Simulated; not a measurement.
System: Ti.

Method: a formula put on the sites of a structure type, uncorrected energy per atom over the elements' standard states (H N O F Cl as gases), plane-wave PAW DFT, cell and atoms relaxed at 0 K and 0 GPa, spin start parallel or as listed, metals to 4 meV/atom. Level: PBEsol, no spin polarisation.

wave cutoff 420 eV.

The names give the starting types; a cell can relax into another structure.

Describe the result: the energy above the element's standard state of each starting structure type. The cases: lonsdaleite type; alpha-gallium type; beta-tungsten (A15).

The lowest is beta-tungsten (A15), at 0.187 eV/atom; the next, alpha-gallium type, is 0.040 eV/atom higher.

| starting structure type | energy above the element's standard state (eV/atom) | volume per atom (Å³) | final space group number |
| --- | --- | --- | --- |
| lonsdaleite type | 1.489 | 22.57 | 191 |
| alpha-gallium type | 0.227 | 17.81 | 69 |
| beta-tungsten (A15) | 0.187 | 16.67 | 223 |

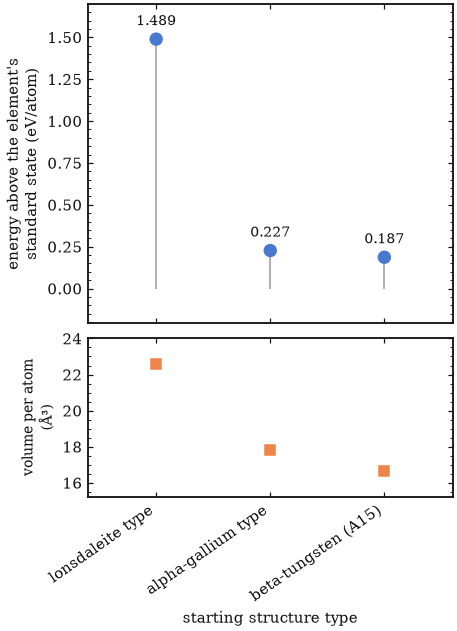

Time and hardware: 3 timed runs behind this (PBEsol cell relaxation; inputs of 2 to 8 atoms) took 42 s to 3.4 min of wall time each, on one thread (processor not recorded). The program was a development build.
